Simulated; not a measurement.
System: Nb (space group P6/mmm).

Method: plane-wave DFT, scalar-relativistic PAW made under PBE with cores redone for the functional, no dispersion; the given relaxed cell is scaled uniformly, energy at zero smearing counts from the unscaled cell, pressure at the given Fermi-Dirac smearing is positive in compression. All runs: no spin polarisation.

- smearing width: 0.1 eV
- k mesh: 9×9×13

Settings that differ: r2SCAN: wave cutoff 500 eV; PBE: wave cutoff 420 eV; V(given) differs: r2SCAN 18.38 Å³/atom, PBE 18.50 Å³/atom.

Predict the pressure against V/V(given), with one curve for each functional. The cases: r2SCAN; PBE.

The fitted equilibrium volumes, smallest first, are r2SCAN 18.37, PBE 18.48 Å³/atom. The fitted bulk moduli, smallest first, are PBE 164, r2SCAN 168 GPa. For r2SCAN, the pressure falls from 27.29 GPa at V/V(given) 0.88 to −15.38 GPa at 1.12, and changes sign near 1.00. For PBE, the pressure falls from 26.69 GPa at V/V(given) 0.88 to −14.86 GPa at 1.12, and changes sign near 1.00.

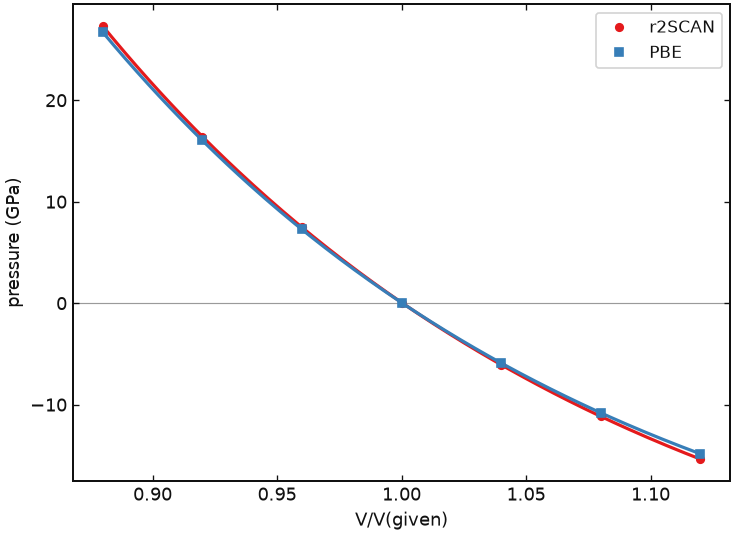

Wall-clock times with 3 atoms in the input: PBE equation of state (7 runs), 6.3 to 9 s each; r2SCAN equation of state (7 runs), 15 to 24 s each. They ran on one thread of Intel Xeon Platinum 8259CL (Skylake/Cascade Lake). The times give a sense of scale, and aren't a controlled comparison. The hosts were shared, and the program was a development build.
